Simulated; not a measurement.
Al$_{2}$Ru

Input

```
crystal:
  lattice:
    - [5.3146179938, 0.0, 0.0]
    - [0.0, 5.3146179938, 0.0]
    - [0.0, 0.0, 5.3146179938]
  atoms:
    - { symbol: Al, position: [0.25, 0.25, 0.75] }
    - { symbol: Al, position: [0.75, 0.25, 0.25] }
    - { symbol: Al, position: [0.25, 0.75, 0.25] }
    - { symbol: Al, position: [0.75, 0.75, 0.75] }
    - { symbol: Ru, position: [0.5, 0.5, 0.5] }
    - { symbol: Ru, position: [0.0, 0.0, 0.0] }
kpoints:
  mp_grid: { grid: [6, 6, 6] }
  band_path:
    path: [[0.0, 0.0, 0.0], [0.0, 0.5, 0.0], [0.5, 0.5, 0.0], [0.5, 0.5, 0.5]]
    npoints: 1
hamiltonian:
  xc: r2scan
  dispersion: rvv10
scf:
  occupations: { method: fermi_dirac, width: 0.03 }
  n_extra_bands: 5
output:
  forces: true
  stress: true
  eigenvalues: true
  write_density: true
  write_potential: true
  elf: true
  volumetric_format: npy
```

Launched as:

```sh
dft run input.yaml --threads 2 --pin off --max-ram 20275MiB --backend cpu --events-out ev --progress --plain --runs-dir out
```

Below, planes, directions and counts refer to the conventional cell (a = 5.31 Å, b = 5.31 Å, c = 5.31 Å, α = 90.00°, β = 90.00°, γ = 90.00°).

Space group Pn-3m; a cell that goes back to a database of computed crystals (as listed there, or changed since), not necessarily the ambient phase; started from the Cu2O-224 prototype, which need not be the ambient phase; computed without spin polarisation.

All numbers below come from an electronic-structure code, DFT, r2SCAN+rVV10, plane waves, PAW.

Core electrons are frozen (PAW), and the valence fields are smoothed inside the atomic spheres.

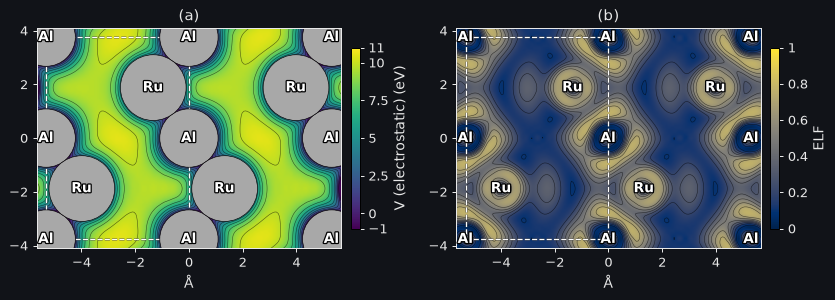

Figure 1. (a) electrostatic potential (local pseudopotential plus Hartree) felt by an electron; (b) ELF on the (101) plane of the conventional cell. Grey discs cover the atomic cores in the potential map.

Interpret the plot.

Answer.
- The plane passes through Al and Ru nuclei.
- Al–Ru (2.30 Å): the ELF peaks at about 0.70 between the atoms.
- The features right at Ru lie inside the PAW spheres, where the map follows smoothed inner orbitals and isn't to be read closely.
- Outside the cores the potential energy rises away from the atoms and is highest about 2.3 Å from the nearest atoms; its zero is arbitrary.

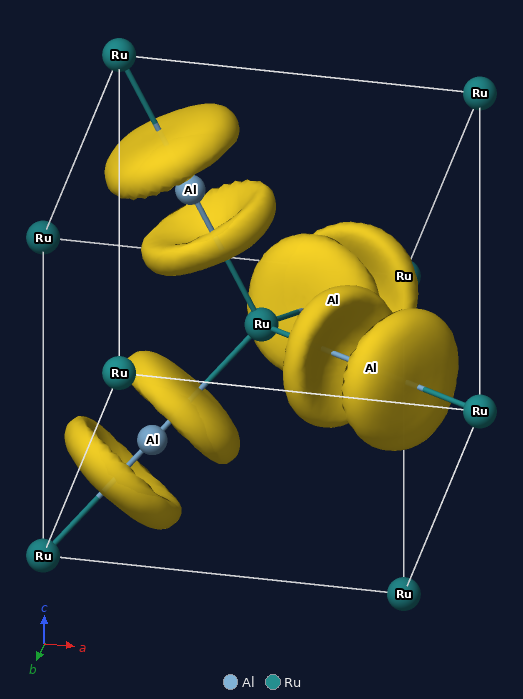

Figure 2. Isosurface of the electron localisation function at 0.65 (yellow), seen at an oblique angle. Core shells and regions of very low density are left out. Sticks mark near contacts.

What do the ELF domains correspond to?

Answer. At this value the surface marks out eight lobes of the valence shell of Al pointing towards Ru (polar bonds), counted in one cell of 6 atoms. Regions shared between cells count once.

Run time: the r2SCAN+rVV10 single point behind this (6 atoms in its input) took 7.5 s on 2 threads of AMD EPYC 7R13 (Zen 3), with a peak memory of 1.1 GiB. The host was shared, so the time is rough. The program was a development build.
